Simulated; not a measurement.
The calculation's input:

```
crystal:
  lattice:
    - [5.5603459659, 0.0, 0.0]
    - [-2.780172983, 4.8154008603, 0.0]
    - [0.0, 0.0, 3.5205514116]
  atoms:
    - { symbol: Zr, position: [0.5, 0.0, 0.0] }
    - { symbol: Zr, position: [0.0, 0.5, 0.0] }
    - { symbol: Zr, position: [0.5, 0.5, 0.0] }
    - { symbol: Al, position: [0.0, 0.0, 0.5] }
    - { symbol: "N", position: [0.0, 0.0, 0.0] }
basis:
  ecutwfc: 420
kpoints:
  mp_grid: { grid: [12, 12, 10] }
hamiltonian:
  xc: pbe
scf:
  occupations: { method: gaussian, width: 0.1 }
output:
  forces: true
  stress: true
  eigenvalues: true
  write_density: true
  write_potential: true
  elf: true
  volumetric_format: npy
relax:
  adjacent_minimum: "off"
  f_tol: 0.01
  max_steps: 80
  cell: { stress_tol: 0.05 }
```

Command:

```sh
dft run input.yaml --threads 1 --pin off --max-ram 2560MiB --backend cpu --events-out ev --progress --plain --runs-dir out
```

Below, planes, directions and counts refer to the conventional cell (a = 5.55 Å, b = 5.55 Å, c = 3.52 Å, α = 90.00°, β = 90.00°, γ = 120.00°).

The fields are those of the relaxed geometry.

Space group P6/mmm; a structure generated by program, which may or may not match a known phase.

The calculation used an electronic-structure code, DFT PBE, scalar-relativistic, plane waves, PAW.

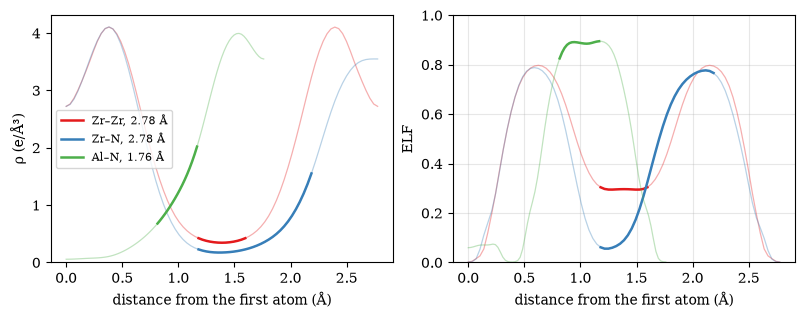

Zr3AlN. Valence pseudo-density and electron localisation function along straight lines between neighbouring atoms. Thin, pale parts lie inside the atomic spheres.

In a PAW calculation such maps are meaningful between the atoms, not at the nuclei.

What can be read from the curves?

Zr–Zr (2.78 Å): the density is about 0.34 e/Å³ at the midpoint; the ELF is about 0.30 at the midpoint; no shared electron pair shows on this line.
Zr–N (2.78 Å): ρ is about 0.17 e/Å³ halfway; the ELF is about 0.10 at the midpoint (no shared electron pair shows on this line).
Al–N (1.76 Å): the density is about 0.85 e/Å³ at the midpoint; the ELF peaks at about 0.90 in the valence shell of N, 0.6 Å from its nucleus, and is about 0.90 at the midpoint.

The PBE cell relaxation behind this (5 atoms in its input) took 52 s (wall time) on one thread of Intel Xeon Platinum 8488C (Sapphire Rapids), with a peak memory of 0.6 GiB. The host was shared, and the program was a development build.
